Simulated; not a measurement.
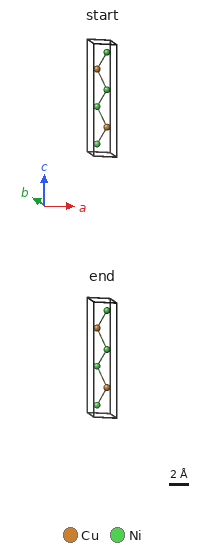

The structure of crystalline CuNi₂ (a generated structure, set up in P6_3/mmc) (coarse preliminary run) before (top) and after (bottom) a relaxation, at one scale.

The picture is a ball-and-stick view of the cell of the calculation, seen slightly off an axis.

The calculation used DFT PBE, scalar-relativistic, plane waves, PAW.

Input file:
```yaml
crystal:
  lattice:
    - [2.49765736, 0.0, 0.0]
    - [-1.24882868, 2.16303472, 0.0]
    - [0.0, 0.0, 12.16901124]
  atoms:
    - { symbol: Cu, position: [0.33333333, 0.66666667, 0.75] }
    - { symbol: Cu, position: [0.66666667, 0.33333333, 0.25] }
    - { symbol: Ni, position: [0.33333333, 0.66666667, 0.08333333], spin: 2.0 }
    - { symbol: Ni, position: [0.33333333, 0.66666667, 0.41666667], spin: 2.0 }
    - { symbol: Ni, position: [0.66666667, 0.33333333, 0.91666667], spin: 2.0 }
    - { symbol: Ni, position: [0.66666667, 0.33333333, 0.58333333], spin: 2.0 }
basis:
  ecutwfc: 420
kpoints:
  mp_grid: { grid: [6, 6, 2] }
hamiltonian:
  xc: pbe
scf:
  occupations: { method: gaussian, width: 0.1 }
  lower_state_search: "off"
output:
  forces: true
  stress: true
  eigenvalues: true
  populations: true
magnetization:
  spin_polarized: true
relax:
  adjacent_minimum: "off"
  f_tol: 0.04
  max_steps: 70
  cell: { stress_tol: 0.4 }
```

Run as
```bash
dft run input.yaml --threads 1 --pin off --max-ram 2560MiB --backend cpu --events-out ev --progress --plain --runs-dir out
```

What changed between the two?

Answer. After 3 accepted moves (4 points after the start) the energy has fallen by 66.8 meV per cell of the calculation. The largest force component goes from 0.43 to 0.021 eV/Å. Pressure: 4.49 GPa at the start and 0.09 GPa at the end. The SCF was repeated once at an unchanged geometry on a basis and grid sized afresh for the cell, which shifted the energy by 0.7 meV per cell of the calculation at most. The largest moves relative to the cell, 0.034 Å, are those of Ni3, Ni4, Ni5 and Ni6. Ni4 goes along +c. Cu stays in place. The drawn cell changes as follows: a = b 2.498 → 2.499 Å (+0.1 %), c 12.169 → 12.461 Å (+2.4 %); the volume changes by +2.5 %. Some distances before and after: Cu1–Ni5 2.489 → 2.557 Å, Ni3–Ni5 2.489 → 2.473 Å. The space group stays P6_3/mmc (No. 194). The run took 39 s on 1 thread of Intel(R) Xeon(R) Platinum 8488C (Sapphire Rapids) (shared host), peak memory 0.51 GiB.

Limits of the set-up: the k-point mesh may be coarse for a cell with partly filled bands.
